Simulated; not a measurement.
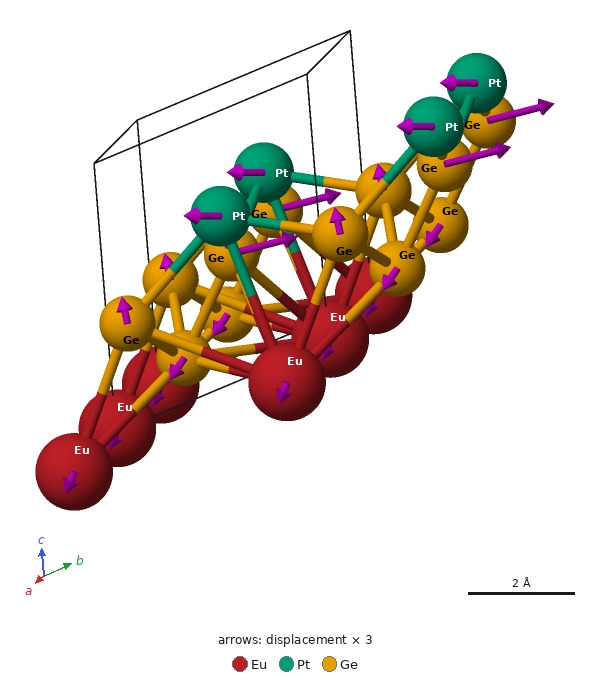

This is a relaxation of crystalline EuGe3Pt (a generated structure, set up in P1). The starting structure is drawn; purple arrows show the displacements, 3 times their true length.

Style: ball-and-stick. Shown: the cell of the calculation, repeated 2 × 2 × 1 with one cell outlined, slightly off an axis.

The start is a distorted structure.

Level of theory: DFT, PAW plane waves, PBE+U. (plane-wave cutoff 420 eV; k-point mesh 5 × 5 × 4; occupations fermi dirac; smearing width 0.1 eV; mesh shifted by (0, 0, 0.5); collinear spin; U = 4.52 eV on Eu f; atoms relaxed in a fixed cell; force threshold 0.03 eV/Å; at most 80 steps)

Question: Describe the change and its energy.

Answer: The atom that moves furthest is a Ge atom (0.45 Å roughly along [−1 2 0]). By element the largest moves are Ge 0.45 Å, Pt 0.27 Å, Eu 0.15 Å. The lattice vectors keep their values. Among the contacts that change: Ge–Ge 3.155 → 2.698 Å, Ge–Ge 2.328 → 2.724 Å, Eu–Ge 3.832 → 3.465 Å, Ge–Pt 2.147 → 2.512 Å. The space group stays P1 (No. 1). Over 4 geometry steps the energy falls by 1.665 eV per cell of the calculation. The largest force component goes from 4.8 to 0.019 eV/Å. The run took 85 s on 2 threads of Intel(R) Xeon(R) 6975P-C (Granite Rapids), with other jobs on the host, peak memory 0.88 GiB.
